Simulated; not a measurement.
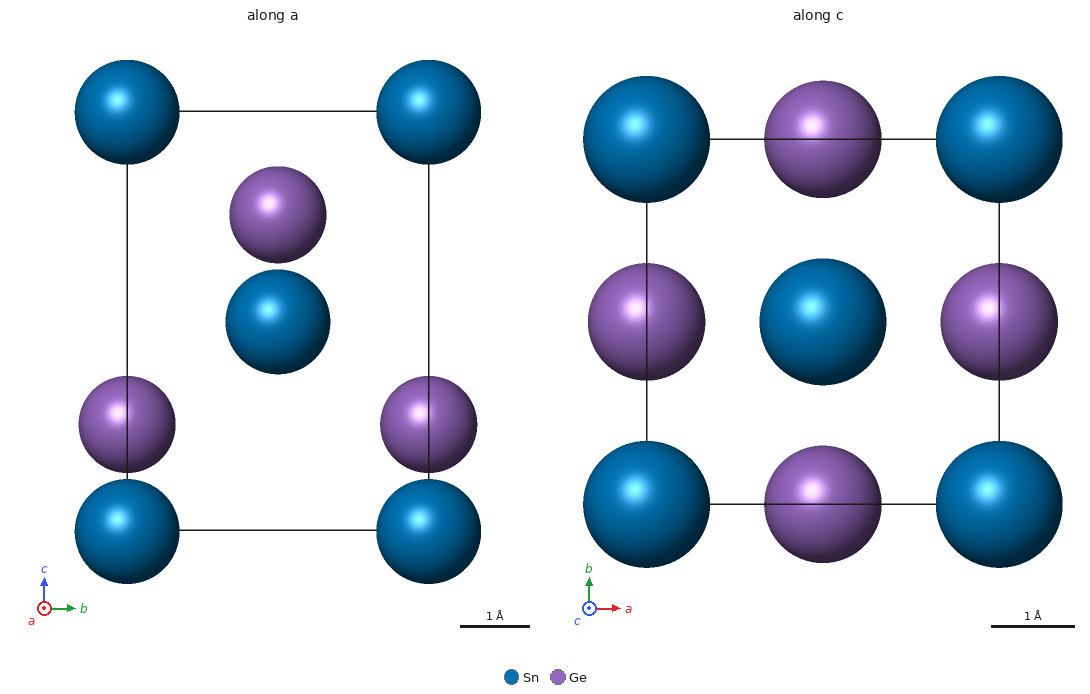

Crystal structure, spheres-only style, seen along the a axis and along the c axis. The wireframe shows the conventional unit cell.

SnGe, space group Imm2 (No. 44), a = 4.26 Å, b = 4.41 Å, c = 6.13 Å, α = 90.00°, β = 90.00°, γ = 90.00°.

The numbers come from DFT, PBE, plane waves, PAW, using plane waves up to 420 eV, k-points about 0.22 Å⁻¹ apart, Fermi-Dirac smearing of 0.02 eV, no spin polarisation.

**Predict the gap.**

A metal: bands cross the Fermi level.

**Would the cell expand or shrink if it could?**

The computed pressure is 2.1 GPa (compressed: it would expand).

The structure was taken from a structure type filled with these elements by a generator (whether the compound takes this form wasn't checked). The cell was then strained or its atoms displaced on purpose. It was run through an electronic-structure code as a DFT input.

Time and hardware: the PBE single point behind this (2 atoms in its input) needed 6.1 s on 4 threads of Arm Neoverse N1, with a peak memory of 0.48 GiB. The host was shared with other jobs. The program was a development build.
